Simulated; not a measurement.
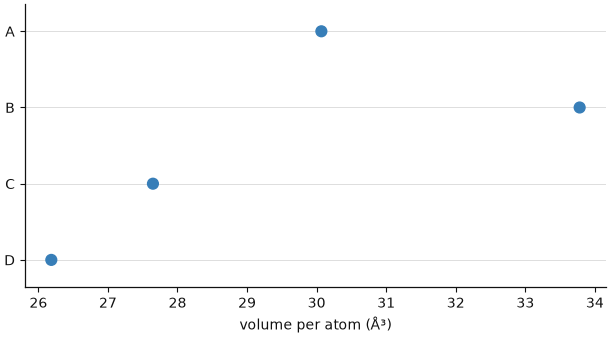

Plotted: volume per atom by functional for CuI. The labels are replaced by letters. In alphabetical order the cases are: LDA; PBE; PBEsol; r2SCAN.

How it was computed, with an electronic-structure code: relaxed lattice of one prototype by several density functionals, zero stress, symmetry kept, spin-unpolarised plane waves.

- prototype: h-MgO (five-fold)
- atoms in cell: 4
- periodic directions: 3

> Which letter stands for which functional?

A: r2SCAN (30.1 Å³); B: PBE (33.8 Å³); C: PBEsol (27.6 Å³); D: LDA (26.2 Å³).

Cost: 4 timed runs behind this (inputs of 4 atoms) took 32 to 97 s of wall time each, on 2 threads (processor not recorded). The program was a development build.
